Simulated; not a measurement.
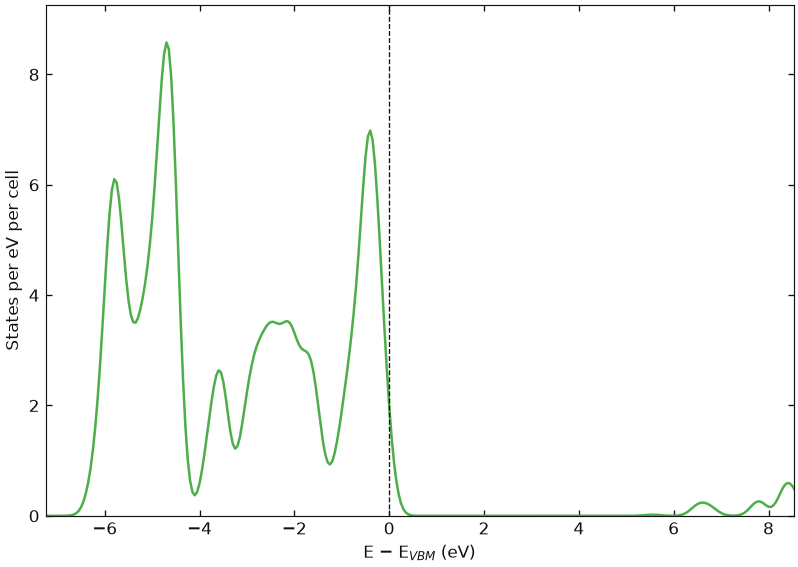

What does this figure show?

Density of states of CdF₂, space group Fm-3m (No. 225), 3 atoms in the cell, fluorite type, hydrostatic strain −2.5%. Computed with an electronic-structure code: DFT, HSE06, plane waves, PAW, no spin polarisation, 6×6×6 k mesh, 420 eV cutoff. Energies are counted from the top of the valence band. The curve is built from the levels of the k mesh with Gaussians 0.4 eV wide, which also blur the band edges.

There is a gap; over the k points computed it is 5.54 eV (indirect; the smallest direct gap is 5.98 eV). The upper group of valence states starts about 6.3 eV under the valence-band top, with a gap beneath it; it holds about 22 electrons a cell. Within the window shown, the tallest peak of the filled states lies 4.7 eV under the valence-band top, at about 8.6 states per eV and cell.

The cell is at 12 GPa in this functional.

Run time: the HSE06 single point behind this (3 atoms in its input) took 20 s (wall time) on 4 threads of Arm Neoverse V1. The host was shared, so the time is rough. The program was a development build.
